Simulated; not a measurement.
HC18Cl: several calculations on one system

Part 1: Relaxation

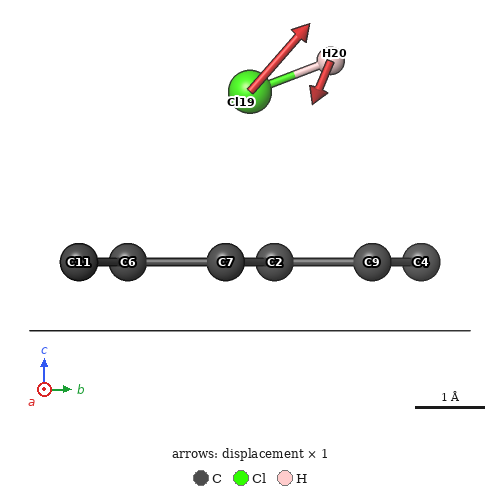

A relaxation of a slab of composition HC18Cl. The starting structure is drawn; red arrows show the displacements, at their true length.

A ball-and-stick model of the cell of the calculation, outlined in the plane, without the vacuum (origin shifted), seen along the a axis.

It is HCl on graphene monolayer, set down by a guess. The run prepares the start of a later molecular dynamics calculation, from a guessed geometry.

All numbers below come from an electronic-structure code, DFT PBE-D3(BJ), scalar-relativistic, plane waves, PAW. Set-up: plane-wave cutoff 420 eV; k-point mesh 2 × 2 × 1; occupations fermi dirac; smearing width 0.05 eV; no spin polarisation; atoms relaxed in a fixed cell; force threshold 0.08 eV/Å; at most 25 steps.

**Which element moves most?**

Chlorine: up to 1.34 Å, against 0.71 Å for hydrogen.

**Describe the change and its energy.**

The energy falls by 0.851 eV per cell of the calculation in 20 accepted moves (22 points after the start). Largest force component: 2.5 eV/Å at the start, 0.066 eV/Å at the end. The line search rejected the trial steps at points 10, 15 of the run, counted from 0. The forces were under the threshold at step 20 (counted from 0), but the run went on from there. The largest move relative to the structure's centre is that of the Cl atom, 1.34 Å at 42° to the normal (+c side). By element the largest moves are Cl 1.34 Å, H 0.71 Å, C 0.04 Å. The cell doesn't change. Near-neighbour distances that change, for instance: Cl–H 1.282 → 1.298 Å, C–C 1.424 → 1.415 Å. The run took 2.7 min on 1 thread of Arm Neoverse V1, on a shared host, peak memory 0.68 GiB.

Limits of the set-up: the periodic images lie only 7.4 Å apart, so the values are limited by the cell's size.

Part 2: Dynamics

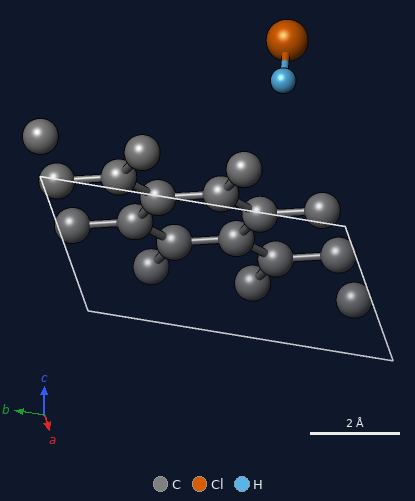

Starting frame of a dynamics run of HCl on graphene monolayer (20 atoms in the cell). Style: ball-and-stick. Shown: the simulation cell, with the vacuum cut short, from a free direction. Bonds to atoms that aren't drawn are left out.

Theory: DFT PBE-D3(BJ), scalar-relativistic, plane waves, PAW.

Input file:
```yaml
crystal:
  lattice:
    - [7.398, 0.0, 0.0]
    - [-3.699, 6.406856, 0.0]
    - [0.0, 0.0, 13.0]
  atoms:
    - { symbol: C, position: [-0.00208756, -0.00477584, 0.07495432] }
    - { symbol: C, position: [0.21867552, 0.10581571, 0.07508694] }
    - { symbol: C, position: [-0.00286134, 0.32742298, 0.07545565] }
    - { symbol: C, position: [0.21961508, 0.4386668, 0.07529813] }
    - { symbol: C, position: [-0.00356281, 0.66142908, 0.07558034] }
    - { symbol: C, position: [0.22007275, 0.77331744, 0.0755787] }
    - { symbol: C, position: [0.33036244, -0.00609782, 0.07541891] }
    - { symbol: C, position: [0.55266384, 0.1051599, 0.07552861] }
    - { symbol: C, position: [0.32979993, 0.32805611, 0.0752381] }
    - { symbol: C, position: [0.55341595, 0.44000833, 0.07549124] }
    - { symbol: C, position: [0.33118716, 0.66209558, 0.07554102] }
    - { symbol: C, position: [0.55195553, 0.77247658, 0.07553349] }
    - { symbol: C, position: [0.66288071, -0.0054087, 0.07544051] }
    - { symbol: C, position: [0.88667034, 0.10648471, 0.07524753] }
    - { symbol: C, position: [0.66442493, 0.32870401, 0.07557901] }
    - { symbol: C, position: [0.88523809, 0.43930726, 0.07557962] }
    - { symbol: C, position: [0.66369393, 0.66055358, 0.07553693] }
    - { symbol: C, position: [0.88605077, 0.77183744, 0.07532728] }
    - { symbol: Cl, position: [1.03956765, 0.19289075, 0.34508143] }
    - { symbol: H, position: [0.97715969, 0.19598667, 0.25211805] }
basis:
  ecutwfc: 420.0
kpoints:
  mp_grid: { grid: [2, 2, 1] }
hamiltonian:
  xc: pbe
  dispersion: d3bj
scf:
  occupations: { method: fermi_dirac, width: 0.05 }
  lower_state_search: "off"
md:
  timestep: 0.5
  n_steps: 130
  ensemble: nve
  temperature: 1400.0
  initial_velocities: maxwell_boltzmann
  seed: 107198
```

Launched with:
```bash
dft run input.yaml --threads 1 --pin off --max-ram 3072MiB --backend cpu --events-out ev --progress --plain --runs-dir out
```

Question: What does the trajectory do?

Answer: The mean temperature in the second half is 741 K (standard deviation 133 K). The first frame carries almost no forces, so kinetic energy first flows into potential energy: the temperature drops from 1400 to 492 K within 7.5 fs, and without a thermostat its mean stays below the start. The potential energy in the second half lies on average 81.2 meV per atom above the first frame. Root-mean-square distances from the starting positions over the second half, with the common drift of all atoms taken out: H 1.86 Å, Cl 0.50 Å, C 0.14 Å. The run lasts only 65 fs, too short to tell vibration from diffusion. The total energy stays between 0 and 0.39 meV per atom of its start. A straight-line fit has a slope that amounts to +0.011 meV per atom over 65 fs (under 0.1 % of the mean kinetic energy), and the ripple about it is 0.4 % of the kinetic energy's fluctuation. With a drift under 2 % and a ripple under 7 %, the integration is accurate.

Along the run (each row but the first and the last is the mean over the interval that it begins):

| time (fs) | potential energy (meV/atom) | T (K) |
| --- | --- | --- |
| 0.0 | 0.0 | 1400 |
| 10.5 | 80.6 | 745 |
| 21.0 | 85.5 | 706 |
| 31.5 | 84.8 | 712 |
| 42.0 | 85.1 | 709 |
| 52.5 | 81.3 | 740 |
| 63.0 | 61.9 | 899 |

The paths of the atoms:

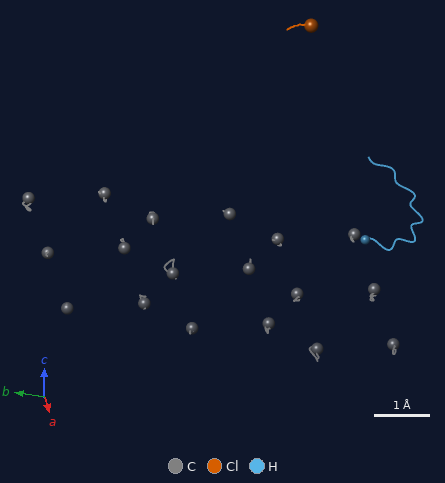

Limits of the set-up: the periodic images lie only 7.4 Å apart, so the values are limited by the cell's size.

Part 3: Energy conservation

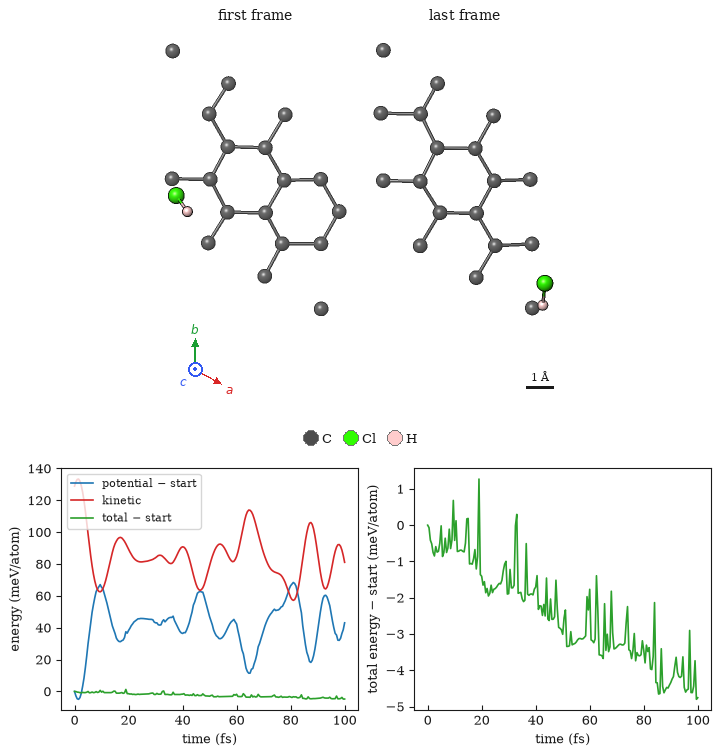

A Born-Oppenheimer molecular dynamics run of HCl on graphene monolayer (20 atoms in the cell), 100 fs long. It starts from the last geometry of an earlier run, with fresh velocities. The picture is a ball-and-stick view of the simulation cell, with the vacuum cut short, seen along the c axis. Bonds to atoms that aren't drawn are left out.

These are results of an electronic-structure code, DFT PBE-D3(BJ), scalar-relativistic, plane waves, PAW, not measurements. Run with plane-wave cutoff 420 eV; k-point mesh 2 × 2 × 1; Fermi-Dirac smearing 0.05 eV; constant energy (NVE); velocities drawn for 1050 K; time step 0.5 fs.

Q: Check the integration.

A: The total energy moves between −4.8 and 1.3 meV per atom from its start, in jumps that begin near 5 fs. That is too much for reliable dynamics. The self-consistency threshold is loose, so the forces are noisy. The mean temperature in the second half is 691 K (standard deviation 117 K). The potential energy in the second half lies on average 40.6 meV per atom above the first frame.

Limits of the set-up: the periodic images lie only 7.4 Å apart, so the values are limited by the cell's size.

Cost: 12 min on 1 thread of Arm Neoverse V1 (shared host), peak memory 0.74 GiB.
